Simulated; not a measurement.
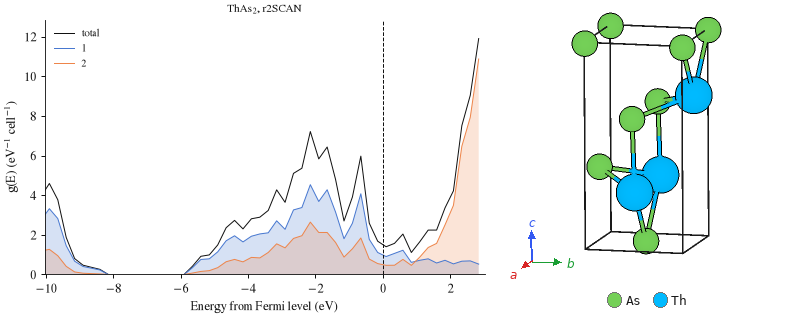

Density of states, beside the structure. Energies are counted from the Fermi level. The partial curves are projected on Löwdin-orthogonalised atomic shells.

The material is ThAs2, space group P1 (No. 1), 6 atoms in the cell.

Computed with an electronic-structure code: DFT with r2SCAN, PAW plane waves, no spin polarisation, 5×5×2 k mesh, 500 eV cutoff, Fermi-Dirac smearing of 0.098 eV.

Question: The numbered curves are projections. Which is which? The candidates: As, Th.

Answer: 1 is As; 2 is Th.

Question: Metal or insulator, and how many states lie at the Fermi level?

Answer: It is a metal. The density of states at the Fermi level is about 1.5 per eV and cell (mean within 0.25 eV), or 0.26 per atom.

The structure was built from a prototype or by substitution, so it need not be a known phase. The atoms aren't at rest in this cell (largest force 0.9 eV/Å), so the relaxed material can differ. The cell is at 9 GPa in this functional. Spin-orbit coupling is left out, which matters for Th.

Run time: the run behind this (6 atoms in its input) took 33 s of wall time on one thread (processor not recorded). The program was a development build.
